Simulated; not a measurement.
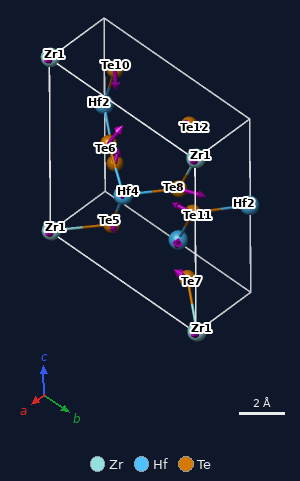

This is a relaxation of a crystal of Hf₃ZrTe₈ (a generated structure, set up in P1) (coarse preliminary run). The starting structure is drawn; purple arrows show the displacements (the part carried along by the change of the cell is left out), magnified 5 times.

A ball-and-stick model of the cell of the calculation, seen slightly off an axis.

Level of theory: DFT PBE, scalar-relativistic, plane waves, PAW. (plane-wave cutoff 420 eV; k-point mesh 4 × 3 × 3; occupations gaussian; smearing width 0.2 eV; no spin polarisation; cell and atoms relaxed; force threshold 0.025 eV/Å; at most 60 steps)

Atoms of which element are displaced furthest, and by how much?

Tellurium: up to 0.26 Å, against 0.12 Å for zirconium.

Describe the change and its energy.

The atom that moves furthest relative to the cell is a Te atom (0.26 Å roughly along [−1 3 1]). Largest moves by element: Te 0.26 Å, Zr 0.12 Å, Hf 0.12 Å. The drawn cell changes as follows: a 7.198 → 7.203 Å (+0.1 %), b 8.043 → 7.937 Å (−1.3 %), c 8.106 → 7.937 Å (−2.1 %), α 120.2° → 120.0°, β 89.1° → 90.0°, γ 90.0° → 90.2°; the volume changes by −3.1 %. Near-neighbour distances that change, for instance: Hf–Te 3.296 → 2.900 Å, Hf–Te 2.628 → 2.898 Å, Hf–Te 3.124 → 2.902 Å, Hf–Te 2.717 → 2.899 Å. Bond angles that change, for instance: Te–Zr–Te 170.8° → 179.9°, Te–Zr–Te 94.8° → 86.4°, Te–Hf–Te 78.1° → 86.4°. Within 0.06 Å the space group is P1 at the start and P-3m1 at the end; at a tighter tolerance it can be lower. After 3 accepted moves (4 points after the start) the energy has fallen by 98.7 meV per atom. The largest force component goes from 1.9 to 0.013 eV/Å. The pressure goes from −1.00 to 0.03 GPa. The SCF was repeated once at an unchanged geometry on a basis and grid sized afresh for the cell, which shifted the energy by 0.2 meV per atom at most. The run took 2.8 min on 4 threads of Arm Neoverse V2, on a shared host, peak memory 1.8 GiB.

Limits of the set-up: without a dispersion correction the spacing of layers or molecules that only dispersion holds together is unreliable.
